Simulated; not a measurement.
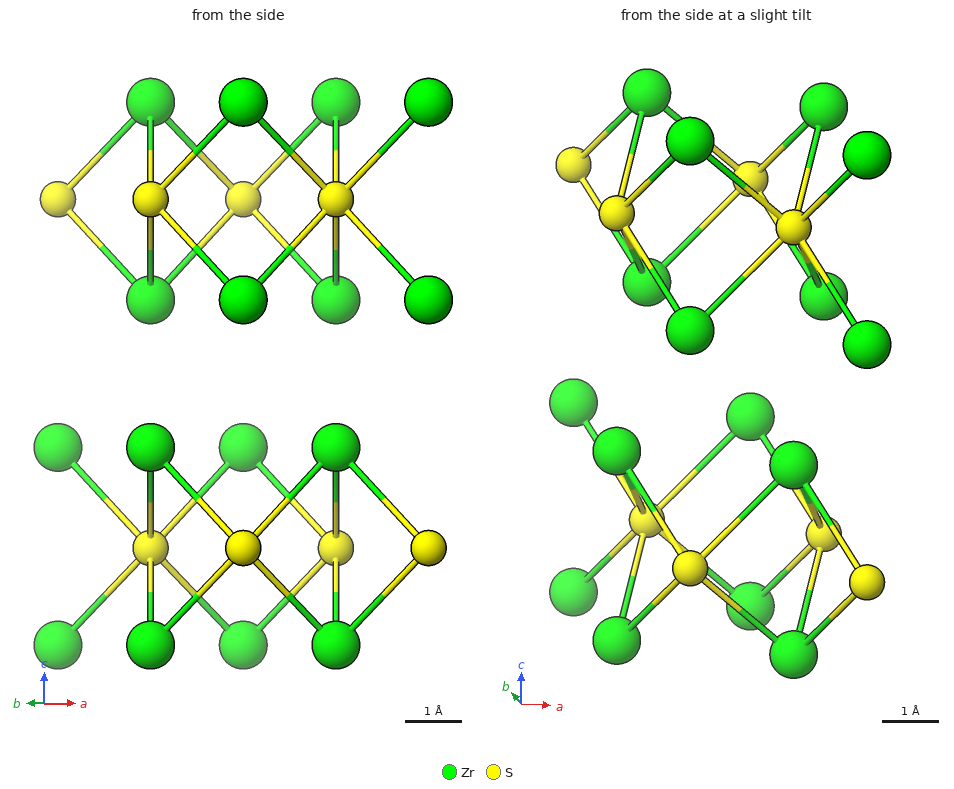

A ball-and-stick picture of a periodic slab, seen from the side and from the side at a slight tilt. The surface normal points up in side views; the vacuum is left out. 2×2 cells are drawn in the plane, with atoms at the edges repeated.

The cell holds 4 Zr, 2 S.

**What is exposed at the top and at the bottom?**

The top face ends in Zr, the bottom face in Zr. The two faces are alike.

**Estimate the thickness.**

About 10 Å from the lowest to the highest atom.

**Name the atomic layers in order from the top face down.**

Six planes: Zr / S / Zr / Zr / S / Zr.

Origin of the cell: a structure type filled with these elements by a generator (whether the compound takes this form wasn't checked). The structure drawn was relaxed with DFT PBE, scalar-relativistic, plane waves, PAW.

Timing: a run of the PBE cell relaxation behind this (6 atoms in its input) took 6.2 min of wall time on one thread of Arm Neoverse V2, with a peak memory of 0.77 GiB. The host was shared with other jobs. The program was a development build.
